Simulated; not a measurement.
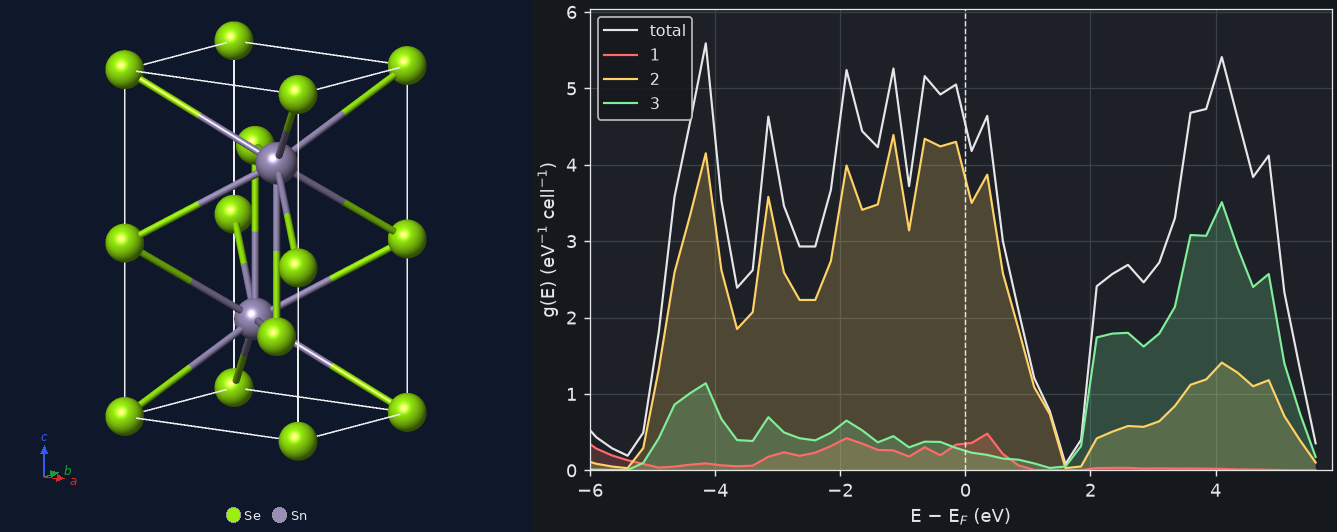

Density of states, beside the structure. Energies are counted from the Fermi level. The partial curves are projected on Löwdin-orthogonalised atomic shells.

Calculation on SnSe₂, space group P6_3/mmc (No. 194), 6 atoms in the cell.

DFT with r2SCAN, PAW plane waves, no spin polarisation, 8×8×6 k mesh, Fermi-Dirac smearing of 0.1 eV.

> Assign each number in the legend. The candidates: Se 4p, Sn 5p, Sn 5s.

1 is Sn 5s; 2 is Se 4p; 3 is Sn 5p.

> What is the density of states at the Fermi level?

It is a metal. The density of states at the Fermi level is about 4.6 per eV and cell (mean within 0.25 eV), or 0.77 per atom.

The structure was built from a prototype or by substitution, so it need not be a known phase.

The run behind this (6 atoms in its input) took 1.7 min (wall time) on one thread (processor not recorded). The program was a development build.
